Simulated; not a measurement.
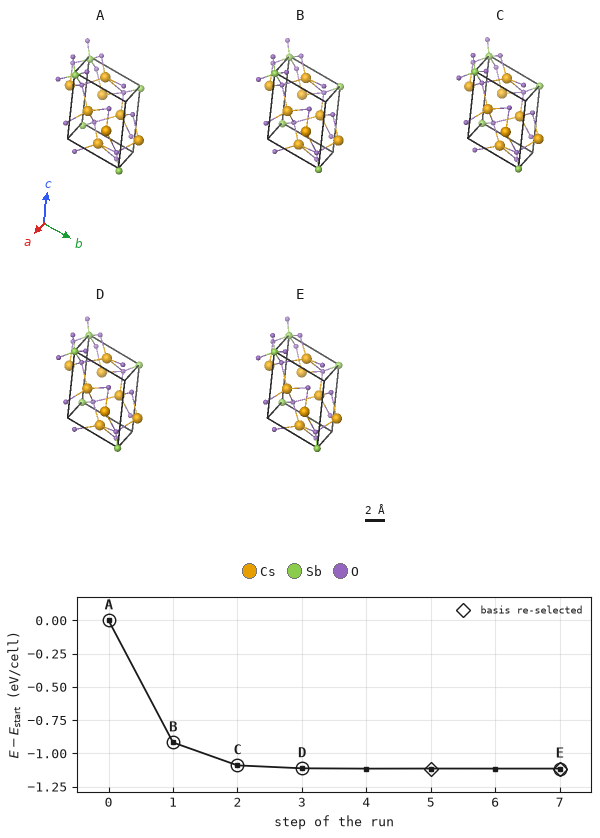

Frames of a relaxation of crystalline Cs3SbO4 (built on the Li3SbS4-121 type type), marked on the history of the run. Style: ball-and-stick. Shown: the cell of the calculation, reduced to other axes, slightly off an axis. Lengths and directions refer to the drawn axes.

Case: shaken.

The calculation used DFT, PBEsol, plane waves, PAW.

The input:
```yaml
crystal:
  lattice:
    - [-3.05146674, 3.0369783199, 5.7170920357]
    - [3.0419075103, -3.2296515951, 5.815304185]
    - [3.0382436206, 3.2164284757, -5.820431222]
  atoms:
    - { symbol: Cs, position: [0.5518557649, 0.520965584, 0.0701103036] }
    - { symbol: Cs, position: [0.7645999465, 0.2314971415, 0.4611564403] }
    - { symbol: Cs, position: [0.2155376444, 0.7193519982, 0.4583607967] }
    - { symbol: Sb, position: [-0.0501740689, -0.037775426, -0.053593041] }
    - { symbol: O, position: [0.6945409328, 0.0471943182, -0.0469918585] }
    - { symbol: O, position: [0.0700123279, 0.7241165186, 0.0026101034] }
    - { symbol: O, position: [0.2663722297, 0.2530469279, 0.3377255694] }
    - { symbol: O, position: [0.915649851, 0.9271522318, 0.6399776355] }
kpoints:
  mp_grid: { grid: [4, 4, 4] }
hamiltonian:
  xc: pbesol
scf:
  occupations: { method: fermi_dirac, width: 0.05 }
relax:
  f_tol: 0.01
  cell: {}
  max_steps: 120
```

Run as
```bash
dft run input.yaml --threads 4 --pin off --max-ram 4608MiB --backend cpu --events-out ev --progress --plain --runs-dir out
```

Q: What happens along the run?

A: After 5 accepted moves (7 points after the start) the energy has fallen by 1.113 eV per cell of the calculation. Largest force component: 5.1 eV/Å at the start, 0.0011 eV/Å at the end. The pressure goes from 0.51 to 0.00 GPa. The SCF was repeated twice at an unchanged geometry on a basis and grid sized afresh for the cell, which shifted the energy by 0.6 meV per cell of the calculation at most. The largest move relative to the cell is that of Cs1, 0.40 Å roughly along [1 2 0]. By element the largest moves are Cs 0.40 Å, Sb 0.24 Å, O 0.15 Å. The drawn cell changes as follows: a 6.080 → 6.165 Å (+1.4 %), b 6.254 → 6.173 Å (−1.3 %), c 7.137 → 7.191 Å (+0.8 %), α 114.2° → 115.3°, β 115.0° → 115.3°, γ 90.2° → 90.0°; the volume changes by −0.6 %. Near-neighbour distances that change, for instance: Cs1–O7 3.378 → 3.001 Å, Cs1–O8 2.712 → 3.019 Å, Cs1–O6 3.225 → 3.015 Å, Sb4–O7 2.089 → 1.900 Å. Among the angles between lasting bonds that change: O5–Cs1–O8 111.4° → 97.5°, Cs1–O8–Sb4 109.6° → 123.3°, O5–Cs2–O6 115.7° → 103.9°. Within 0.06 Å the space group is P1 at the start and I-42m at the end; at a tighter tolerance it can be lower. Energy changes below include the shifts from bases selected anew. From step 0 to 1: Sb4 moves most (0.20 Å), volume +0.5 %, energy −0.917 eV per cell of the calculation. From step 1 to 2: Cs1 moves most (0.20 Å), volume −1.7 %, energy −0.172 eV per cell of the calculation. From step 2 to 3: Cs1 moves most (0.07 Å), volume +0.8 %, energy −22.0 meV per cell of the calculation. From step 3 to 7: O atoms move most (0.02 Å), volume −0.2 %, energy −2.1 meV per cell of the calculation.

| step | E − E(0), meV/atom | largest force component, eV/Å | pressure, GPa | volume, Å³/atom | note |
| --- | --- | --- | --- | --- | --- |
| 0 | 0.00 | 5.0843 | 0.51 | 27.397 |  |
| 1 | -114.65 | 1.0148 | -0.27 | 27.536 |  |
| 2 | -136.16 | 0.2805 | 0.20 | 27.081 |  |
| 3 | -138.92 | 0.0180 | -0.04 | 27.288 |  |
| 4 | -139.22 | 0.0023 | 0.01 | 27.246 |  |
| 5 | -139.15 | 0.0024 | 0.00 | 27.246 | same geometry, new basis |
| 6 | -139.18 | 0.0012 | 0.00 | 27.246 |  |
| 7 | -139.18 | 0.0011 | 0.00 | 27.246 | same geometry, new basis |

Run time: the PBEsol relaxation behind this (8 atoms in its input) needed 3.8 min on 4 threads of Intel Xeon at 2.5 GHz (Skylake/Cascade Lake), with a peak memory of 0.73 GiB. The host was shared, so the time is rough. The program was a development build.
